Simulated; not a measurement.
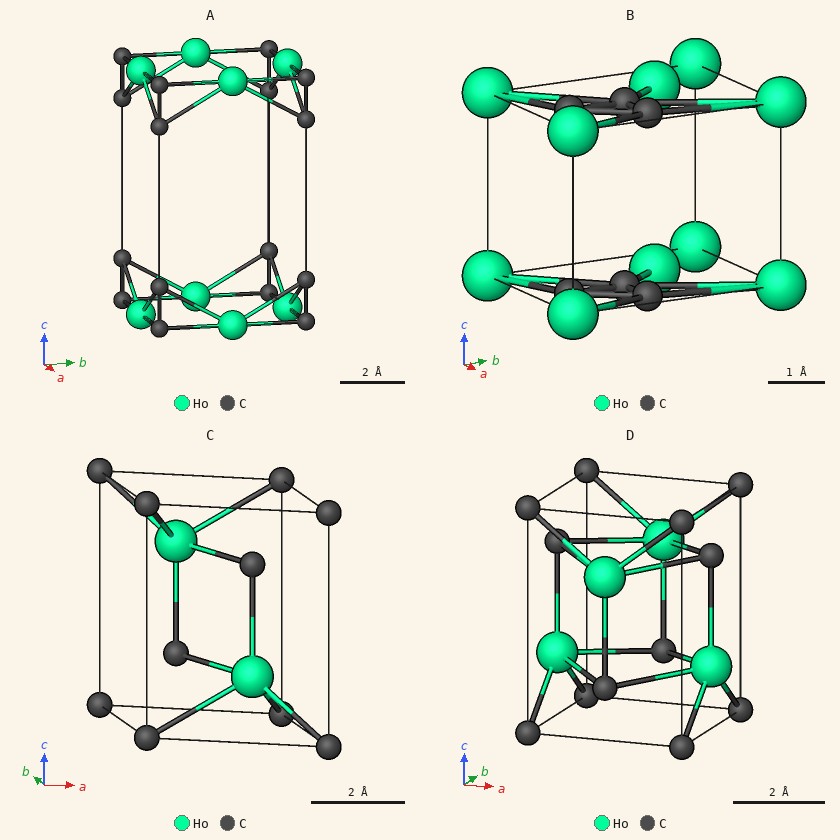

Four structures of Ho$_{2}$C$_{3}$, each relaxed to rest (conventional cells in solid outline, small ones repeated, each panel with its own scale). Method: DFT PBE, scalar-relativistic, plane waves, PAW; 4f electrons in the core of a trivalent norm-conserving potential, without spin polarisation (spin-restricted runs, not always the ground states).

Name the structure in each panel.

Answer. A: 5 atoms a cell on a primitive tetragonal lattice, P4/mmm; B: 5 atoms a cell on a primitive hexagonal lattice, P-6m2; C: 5 atoms a cell on a primitive hexagonal lattice, P-3m1; D: 5 atoms a cell on a primitive tetragonal lattice, P-4m2.

Rank them by energy, lowest first.

Answer. D, then B (+20 meV/atom), A (+95 meV/atom) and C (+220 meV/atom), energies at zero smearing.

Collect the results in a table.

Answer.
| panel | structure | E − E(lowest) (meV/atom) | volume (Å³/atom) | gap (eV) |
| --- | --- | --- | --- | --- |
| D | P-4m2 | 0 | 13.6 | metal |
| B | P-6m2 | 20 | 17.1 | metal |
| A | P4/mmm | 95 | 34.8 | metal |
| C | P-3m1 | 220 | 14.9 | metal |

Some of these may be structure types tried for this composition rather than known phases, and the most stable form need not be among them. Gaps are taken on the k-mesh, the band path or extra points of each run.

Timing: 4 timed runs behind this (PBE cell relaxation; inputs of 5 atoms) took 58 s to 4.7 min of wall time each, on one thread of Arm Neoverse V2. Launch command: `dft run input.yaml --threads 1 --pin off --max-ram 2560MiB --backend cpu --events-out ev --progress --plain --runs-dir out`. The hosts were shared, and the program was a development build.
